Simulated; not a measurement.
# Run report: CaF2, single-point calculation

- system: CaF2 (3 atoms in the cell)
- method: DFT, PBEsol, all-electron LAPW, no spin polarisation

Figures and captions count atoms from 1; the log counts them from 0 in places.

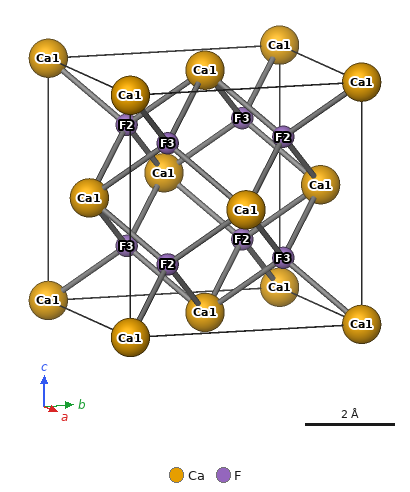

The structure as given in the input (ball-and-stick view of the cell 4 times as large as that of the calculation, set on its symmetry axes, seen slightly off an axis; atoms are numbered from 1 in the order of the input). Near neighbours in the crystal (not all of them lie inside the picture): Ca has 8 F at 2.39 Å; F has 4 Ca at 2.39 Å.

**Input file**
```yaml
crystal:
  lattice:
    - [0.0, 2.7580259682, 2.7580259682]
    - [2.7580259682, 0.0, 2.7580259682]
    - [2.7580259682, 2.7580259682, 0.0]
  atoms:
    - { symbol: Ca, position: [0.0, 0.0, 0.0] }
    - { symbol: F, position: [0.75, 0.75, 0.75] }
    - { symbol: F, position: [0.25, 0.25, 0.25] }
kpoints:
  mp_grid: { grid: [9, 9, 9] }
  band_path:
    path:
      - [0.0, 0.0, 0.0]
      - [0.5, 0.0, 0.5]
      - [0.625, 0.25, 0.625]
      - [0.375, 0.375, 0.75]
      - [0.0, 0.0, 0.0]
      - [0.5, 0.5, 0.5]
      - [0.5, 0.25, 0.75]
      - [0.5, 0.0, 0.5]
    npoints: 14
scf:
  occupations: { method: fermi_dirac, width: 0.03 }
  convergence: { dr2_threshold: 1.0e-11 }
  n_extra_bands: 4
hamiltonian:
  xc: pbesol
  pseudopotentials: { kind: all_electron, lapw: { basis_error: 0.001 } }
output:
  forces: true
  stress: true
  eigenvalues: true
  populations: true
```

Launch command:
```bash
dft run input.yaml --threads 1 --pin off --max-ram 3072MiB --backend cpu --events-out ev --progress --plain --runs-dir out
```

**What the program printed**
```
Ca: projections on atomic orbitals take those of the free atom 1s2 2s2 2p6 3s2 3p6 4s2, of charge +0.00 (hamiltonian.pseudopotentials.projection_atoms)
F: projections on atomic orbitals take those of the free atom 1s2 2s2 2p5, of charge +0.00 (hamiltonian.pseudopotentials.projection_atoms)
LAPW: plane waves up to 8.192 Å⁻¹, error target 1.0e-3 eV per atom; small_component_spin mean_spin; F in spheres of 1.168 Å, 7 of its electrons in bands, Dirac shells []; Ca in spheres of 1.221 Å, 18 of its electrons in bands, Dirac shells [] (how accurate: hamiltonian.pseudopotentials.lapw.basis_error, Limitations)
scf.n_extra_bands = 4 over 16 filled bands (N_el = 32.0): the run solves 20 bands
Engine: dft, aarch64-unknown-linux-gnu
Pseudopotentials: kind: all_electron
Pseudopotential: Ca, LAPW, valence charge 18, lapw/all_electron/scalar/gaussian/Ca, Koelling and Harmon's equation, gaussian nucleus
Pseudopotential: F, LAPW, valence charge 7, lapw/all_electron/scalar/gaussian/F, Koelling and Harmon's equation, gaussian nucleus
Functional definition: PBEsol
  exchange = pbesol_x
  correlation = pbesol_c
Crystal: 3 atoms, lattice volume = 41.959 Å³
Basis set: ecut = 255.65716988413413 eV, 387 PW (Γ), exchange–correlation at level 2
Bands: 20, of which v1, the nominal top of the filled ones, is band 16 counted from 1 (15 counted from 0)
Symmetry: 48 space group operations
Space group: Fm-3m (ITA 225), of the structure as read, at distance tolerance 3.5e-5 Å
k-points: 35 of 729
Non-local potential: Ca, projectors of the file, none
Non-local potential: F, projectors of the file, none
Initial density: superposition of atomic densities (chi_scale 0.1, normalization cell, long waves kept (reshape's long-wave potential 0.00 eV rms))
Initial wavefunctions: plane waves of lowest kinetic energy (no species holds an atomic orbital)
Functional: x = pbesol(κ = 0.804, μ = 0.12345679012345678), c = pbesol(β = 0.046)
iter 1 solved again at ethr=3.23e-3 eV; its pass at ethr=1.00e-1 eV (dr2=1.03e0 eV) is discarded
SCF iter   1: F=—  HF=-23920.470714 eV  |F-HF|=—  |Δ(HF+E_count)|=         —  Δρ=4.49e-2  dr2=1.03e0  ethr=3.23e-3  ⟨swp⟩=2.0  Hψ=4505  notcnv=0
preconditioner: auto → none  [insulator: Δε(μ)=8.547 eV  Ē_g=19.431 eV  σ=0.030 eV  W_gap=1.00  n_scr=14 (ndim 8)  ℏωp=26.9 eV  f_vac=0.000  D(μ)=0.00/eV (n_scr^D=0)  ε∞_Penn≈2.9]
iter 2 solved again at ethr=1.45e-4 eV; its pass at ethr=3.23e-3 eV (dr2=4.66e-2 eV) is discarded
SCF iter   2: F=—  HF=-23919.570965 eV  |F-HF|=—  |Δ(HF+E_count)|=   9.00e-1  Δρ=8.40e-3  dr2=4.66e-2  ethr=1.45e-4  ⟨swp⟩=2.0  Hψ=3979  notcnv=0
SCF iter   3: F=—  HF=-23919.325115 eV  |F-HF|=—  |Δ(HF+E_count)|=   2.46e-1  Δρ=9.99e-3  dr2=5.59e-2  ethr=1.45e-4  ⟨swp⟩=3.0  Hψ=2591  notcnv=0
SCF iter   4: F=—  HF=-23919.337998 eV  |F-HF|=—  |Δ(HF+E_count)|=   1.29e-2  Δρ=9.25e-4  dr2=6.12e-4  ethr=1.45e-4  ⟨swp⟩=3.0  Hψ=2308  notcnv=0
SCF iter   5: F=—  HF=-23919.338560 eV  |F-HF|=—  |Δ(HF+E_count)|=   5.62e-4  Δρ=2.91e-4  dr2=6.12e-5  ethr=1.91e-6  ⟨swp⟩=2.9  Hψ=2270  notcnv=0
SCF iter   6: F=—  HF=-23919.338622 eV  |F-HF|=—  |Δ(HF+E_count)|=   6.18e-5  Δρ=1.04e-4  dr2=6.69e-6  ethr=1.91e-7  ⟨swp⟩=3.0  Hψ=2342  notcnv=0
SCF iter   7: F=—  HF=-23919.338636 eV  |F-HF|=—  |Δ(HF+E_count)|=   1.39e-5  Δρ=2.86e-5  dr2=4.96e-7  ethr=2.09e-8  ⟨swp⟩=2.0  Hψ=2135  notcnv=0
SCF iter   8: F=—  HF=-23919.338635 eV  |F-HF|=—  |Δ(HF+E_count)|=   4.40e-7  Δρ=2.95e-6  dr2=5.17e-9  ethr=1.55e-9  ⟨swp⟩=2.0  Hψ=2135  notcnv=0
SCF iter   9: F=—  HF=-23919.338635 eV  |F-HF|=—  |Δ(HF+E_count)|=   3.62e-9  Δρ=1.40e-7  dr2=1.13e-11  ethr=1.61e-11  ⟨swp⟩=2.9  Hψ=2186  notcnv=0
SCF iter  10: F=-23919.338635 eV  HF=-23919.338635 eV  |F-HF|=1.09e-11  |Δ(HF+E_count)|=  4.37e-11  Δρ=6.87e-9  dr2=2.31e-14  ethr=5.41e-12 (applied; sched 1.00e-12)  ⟨swp⟩=2.0  Hψ=2135  notcnv=0
SCF 1 converged in 10 iterations: F = -23919.338635 eV  dr2 = 2.31e-14
```

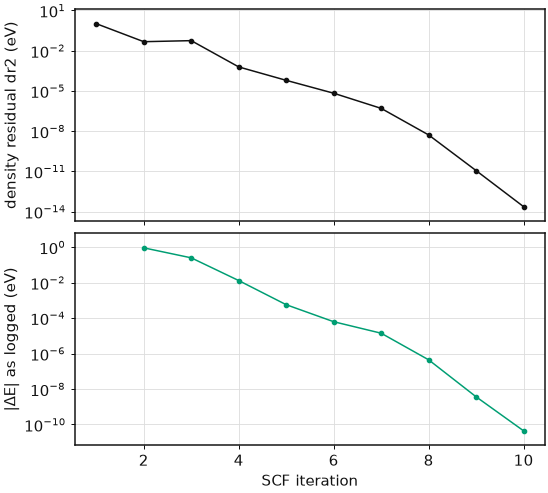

Convergence of the self-consistent field: density residual dr2 and size of the energy change against the SCF iteration. The residual falls almost steadily, with no more than small rises.

```
NSCF: frozen V_eff on 99 k-points
SCF converged after 10 iterations
Free energy (F): -23919.338635 eV
Harris-Foulkes:  -23919.338635 eV  (|F-HF|=1.09e-11)
Internal energy: -23919.338635 eV  (E = F + TS)
E sigma→0 (E₀):  -23919.338635 eV
Fermi energy:    6.741840 eV
--- Per-component energies (eV) ---
  E_band       = -2905.865826
  E_kinetic    = 24050.487427
  E_xc         = -1512.605994
  E_electrostatic = -46457.220068  (all electrons and nuclei)
  E_smearing   = -0.000000  (= −TS)
  E_closure    = 0.000000  (closes the sum)
  E_atoms      = -23901.477175  (free atoms, spherical and without spin; not in F)
  Σ components = -23919.338635   (vs F -23919.338635, Δ=0.00e0)
  Basis errors (estimates in eV, not in F): energy 4.1e-4 per atom: plane waves 3.8e-4 (2.1e-4 summed), levels above the bands 2.6e-104, relativity 3.4e-8, radial functions 2.4e-5, core shells 5.1e-9; eigenvalues (radial functions only) 3.5e-6; not estimated: angular momenta, meshes, grids; target (lapw.basis_error) 1.0e-3; muffin-tin radii F 1.168 Å, Ca 1.221 Å
--- Forces (eV/Å), atoms counted from 1 ---
  atom   1  Ca    -0.00000000     0.00000000     0.00000000
  atom   2  F     -0.00000000    -0.00000000     0.00000000
  atom   3  F     -0.00000000     0.00000000     0.00000000
  max |Σ_I F_I| component: 1.39e-17 eV/Å
--- Stress (GPa, compression-positive) ---
       -4.031141       0.000000       0.000000
        0.000000      -4.031141       0.000000
        0.000000       0.000000      -4.031141
  P = ⅓ Tr σ = -4.0311 GPa (-40.311 kbar)
--- Band table (eV; the first three rows and the last of 35) ---
  k-point 0: bands = ["-399.2603", "-319.9584", "-319.9584", "-319.9584", "-32.7261", "-16.5070", "-15.7655", "-13.7465", "-13.7465", "-13.7465", "1.1907", "1.1907", "1.1907", "2.9847", "2.9847", "2.9847", "10.1755", "12.2534", "12.2534", "14.2323"]
  k-point 1: bands = ["-399.2603", "-319.9584", "-319.9584", "-319.9584", "-32.7227", "-16.5387", "-15.7948", "-13.7510", "-13.7510", "-13.6931", "1.2446", "1.2446", "1.2869", "2.8401", "2.9291", "2.9291", "10.4942", "12.2779", "12.2779", "14.1139"]
  k-point 2: bands = ["-399.2603", "-319.9584", "-319.9584", "-319.9584", "-32.7140", "-16.5990", "-15.8913", "-13.7623", "-13.7623", "-13.5532", "1.3905", "1.3905", "1.5269", "2.5164", "2.7821", "2.7821", "11.2664", "12.3401", "12.3401", "13.8886"]
  k-point 34: bands = ["-399.2603", "-319.9584", "-319.9584", "-319.9584", "-32.6877", "-16.5601", "-16.4122", "-13.8385", "-13.4898", "-13.3656", "1.0271", "1.1942", "2.0936", "2.3182", "2.9575", "3.1047", "11.5180", "12.8072", "12.9052", "13.0566"]
--- Löwdin populations: 3 sites ---
  site symbol       q [e]
     0     Ca     18.2739
     1      F      9.7583
     2      F      9.7583
  spilling = 0.005515 (of n_electrons = 38.000000)
```

**File populations.tsv**
```
# site	symbol	l	j	q
# orbitals = lowdin
# n_electrons = 38.000000
# spilling = 0.005515
# projection_atom_Ca: 1s2 2s2 2p6 3s2 3p6 4s2
# projection_atom_F: 1s2 2s2 2p5
0	Ca	0_1S	-	1.999992
0	Ca	0_2S	-	1.999521
0	Ca	0_3S	-	1.984933
0	Ca	0_4S	-	0.296512
0	Ca	1_2P	-	5.999984
0	Ca	1_3P	-	5.992914
1	F	0_1S	-	1.999526
1	F	0_2S	-	1.933247
1	F	1_2P	-	5.825511
2	F	0_1S	-	1.999526
2	F	0_2S	-	1.933247
2	F	1_2P	-	5.825511
```

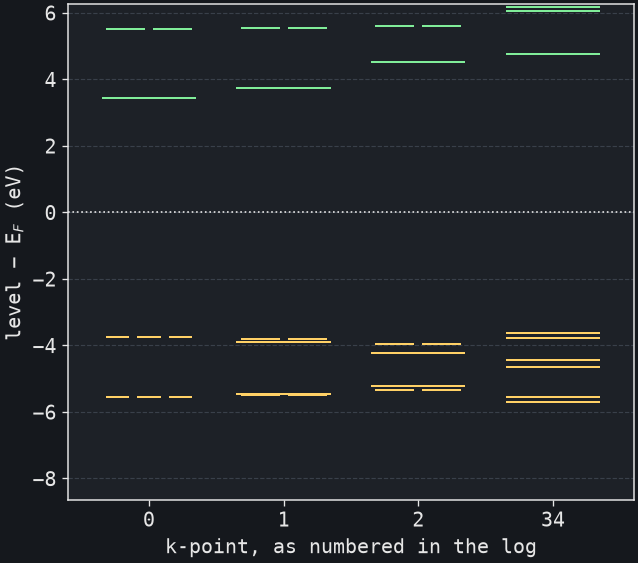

Kohn–Sham levels near the Fermi level (dotted) at the few k-points that the log prints; levels within 0.02 eV of each other stand side by side. Among these points the highest filled and lowest empty levels are 7.07 eV apart; the gap on the full mesh, 6.96 eV, has an edge at a point that isn't printed.

**Summary**

```tsv
quantity	value
outcome	converged
space group (tolerance 0.01 Å)	Fm-3m (225)
electrons in bands	32
free energy	−23919.3386 eV
Fermi energy	6.742 eV
gap on the k-point mesh	6.96 eV
pressure	−4.03 GPa
largest force (length of the vector)	under 0.001 eV/Å
hardware	1 thread of Arm Neoverse V1, 24 GiB of memory available, shared host
wall time	17 s
peak memory	0.3 GiB
```

**Remarks**

Settings noted for this run: scf.convergence.dr2_threshold = 1e-11, scf.n_extra_bands = 4.
